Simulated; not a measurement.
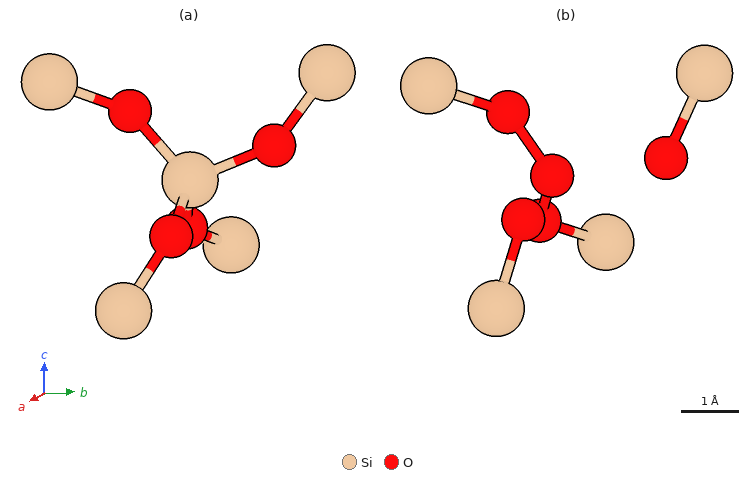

Left: perfect SiO2. Right: the same region with one point defect, after relaxing the atoms in a supercell of 72 sites. Style: ball-and-stick. Shown: the atoms within 3.3 Å of one point, slightly off an axis.

Method: DFT, PBEsol, PAW, plane waves. Set-up: plane-wave cutoff 420 eV; k-point mesh 1 × 1 × 1; mesh shifted by (0.25, 0.25, 0.25); no spin polarisation. Fermi-Dirac smearing of 0.01 eV. A uniform background neutralises the charged cell. The axes drawn are those of the host's conventional cell.

Which defect is it?

A silicon atom is replaced by oxygen.

The charge state of the cell is +2.

How does the lattice respond?

In the host the Si atom has 4 O at 1.62 Å; the O atom ends with 2 O at 1.38 Å. Of the host's atoms, an oxygen atom moves furthest from its site, by 0.60 Å. The O atom itself moves about 0.42 Å from where it was put, the exact value depending on how a shift of the host is counted.

Limits of the set-up: the cell is charged, on a uniform background, and energies carry no finite-size correction.

Timing: the PBEsol relaxation behind this (72 atoms in its input) needed 16 s (wall time) on one NVIDIA GB300 GPU, with 8 threads of Arm Neoverse V2. The machine was shared with other jobs. The program was a development build.
